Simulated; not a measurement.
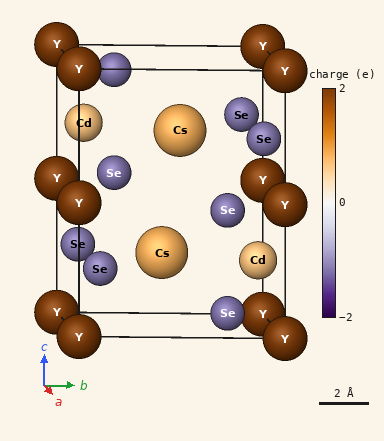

Spheres-only representation of a periodic structure, projected slightly off an axis. The parallelepiped is the simulation cell. The atoms of this CsYCdSe₃ cell are coloured by their Bader charge.

The numbers come from DFT, PAW plane waves, r2SCAN, using a basis cut at 500 eV, a 6×3×3 sampling of the Brillouin zone, Fermi-Dirac smearing of 0.1 eV, no spin polarisation.

Interpret the colouring.

Most positive: Y; most negative: Se. Charges: about Cs +0.8 e; Y +2.0 e; Cd +0.7 e; Se -1.2 to -1.1 e.

The picture shows a generated cell, made by putting these elements into a known structure type (the compound may or may not exist in this form); the geometry isn't optimised. It was run through an electronic-structure code as a DFT input.

At this level of theory the cell isn't at rest (force components up to 0.9 eV/Å), so its distances can differ from those at equilibrium, the more so the softer the solid.

Run time: the run behind this (12 atoms in its input) took 4 min on one thread (processor not recorded). The program was a development build.
